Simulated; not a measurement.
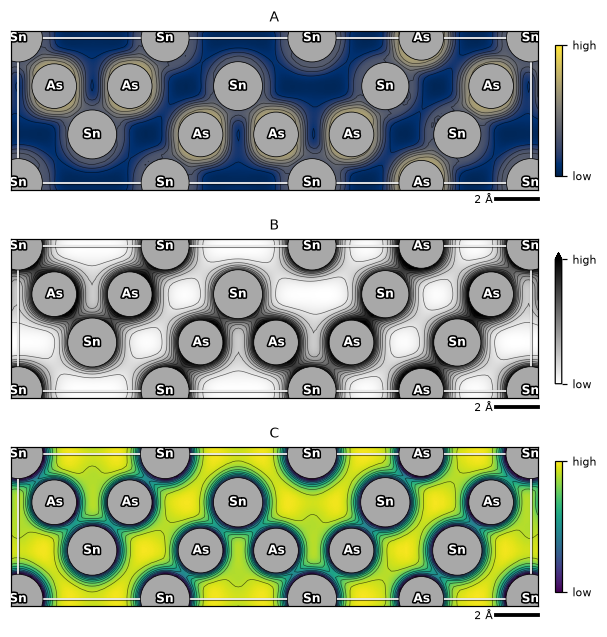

SnAs: 3 fields on the (110) plane of the conventional cell, with unlabelled colour scales. Grey discs cover the atomic cores.

Space group P-3m1; a generated structure, not necessarily the stable one; computed without spin polarisation.

Method: DFT PBE, scalar-relativistic, plane waves, PAW.

```xyz
14
Lattice="4.0234 0.0000 0.0000 -2.0117 3.4844 0.0000 0.0000 0.0000 24.6451" Properties=species:S:1:pos:R:3 pbc="T T T"
Sn    0.0000    0.0000   17.5811
As    2.0117    1.1614   19.3104
Sn    0.0000    2.3229   21.1361
As    2.0117    1.1614   22.9414
Sn    0.0000    0.0000    0.0000
As    0.0000    2.3229    1.7037
Sn    2.0117    1.1614    3.5090
As    0.0000    2.3229    5.3347
Sn    0.0000    0.0000    7.0640
As    0.0000    2.3229    8.9644
Sn    2.0117    1.1614   10.5907
As    0.0000    0.0000   12.3225
Sn    0.0000    2.3229   14.0543
As    2.0117    1.1614   15.6807
```

### Match the panels to the quantities (electron localisation function, electrostatic potential energy of an electron and valence pseudo-density).

Panel A: electron localisation function. Panel B: valence pseudo-density. Panel C: electrostatic potential energy of an electron (low next to the atoms, rising into the space between them). From the grid: Sn–As (2.84 Å): the density is about 0.31 e/Å³ at the midpoint; the ELF is about 0.55 at the midpoint. Sn–As (2.88 Å): the density is about 0.28 e/Å³ at the midpoint; the ELF is about 0.55 at the midpoint.

Cost: the PBE cell relaxation behind this (14 atoms in its input) took 3.8 min (wall time) on one thread of AMD EPYC 9R45 (Zen 5), with a peak memory of 1.4 GiB. Command: `dft run input.yaml --threads 1 --pin off --max-ram 2560MiB --backend cpu --events-out ev --progress --plain --runs-dir out`. The host was shared, and the program was a development build.
